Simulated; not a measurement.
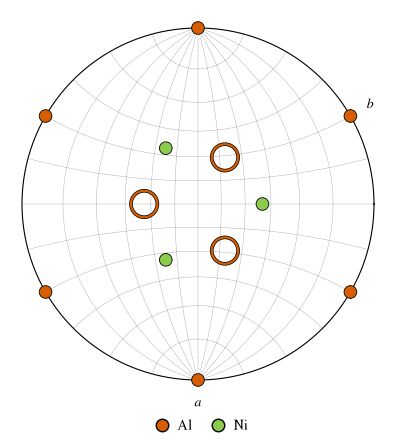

Directions from one aluminium atom at (1/3, 2/3, 0.873) to its bonded neighbours, in stereographic projection down c (filled: above the plane of the page or in it, open: below). Crystal: Al3Ni2, the end point of a relaxation with DFT PBE, scalar-relativistic, plane waves, PAW; the starting structure was generated, so it need not be a known form of this composition. Geometry calculated from the standardised cell; symmetry tolerance 0.002 Å.

Neighbours are counted up to 2.86 Å for Al, 2.78 Å for Ni.

```cif
data_structure
_symmetry_space_group_name_H-M 'P 1'
_symmetry_Int_Tables_number 1
_cell_length_a 2.7740
_cell_length_b 2.7740
_cell_length_c 30.0698
_cell_angle_alpha 90.000
_cell_angle_beta 90.000
_cell_angle_gamma 120.000
_cell_volume 200.39
loop_
_atom_site_label
_atom_site_type_symbol
_atom_site_fract_x
_atom_site_fract_y
_atom_site_fract_z
_atom_site_occupancy
Al1 Al 0.00000 0.00000 0.00000 1
Al2 Al 0.33333 0.66667 0.87279 1
Al3 Al 0.00000 0.00000 0.79388 1
Ni1 Ni 0.66667 0.33333 0.73091 1
Ni2 Ni 0.66667 0.33333 0.93576 1
Al4 Al 0.66667 0.33333 0.33333 1
Al5 Al 0.00000 0.00000 0.20612 1
Al6 Al 0.66667 0.33333 0.12721 1
Ni3 Ni 0.33333 0.66667 0.06424 1
Ni4 Ni 0.33333 0.66667 0.26909 1
Al7 Al 0.33333 0.66667 0.66667 1
Al8 Al 0.66667 0.33333 0.53946 1
Al9 Al 0.33333 0.66667 0.46054 1
Ni5 Ni 0.00000 0.00000 0.39757 1
Ni6 Ni 0.00000 0.00000 0.60243 1
```

How many neighbours are there, and at what angles?

Answer. 12: 3 Ni at 2.48 Å, 6 Al at 2.77 Å, 3 Al at 2.86 Å. Angles between bonds: 56° (6×), 58° (3×), 60° (6×), 61° (6×), 68° (3×), 90° (12×), 117° (6×), 119° (6×), 120° (6×), 124° (6×), 174° (3×), 180° (3×).

What is the site's symmetry in the crystal?

Answer. Point group 3m (C3v), order 6: one threefold axis, three mirror planes. In R-3m (No. 166, hexagonal axes) this is Wyckoff position 6c.

The PBE cell relaxation behind this (5 atoms in its input) needed 5.5 min on one thread (processor not recorded). The command was `dft run input.yaml --threads 1 --pin off --max-ram 2560MiB --backend cpu --events-out ev --progress --plain --runs-dir out`. The program was a development build.
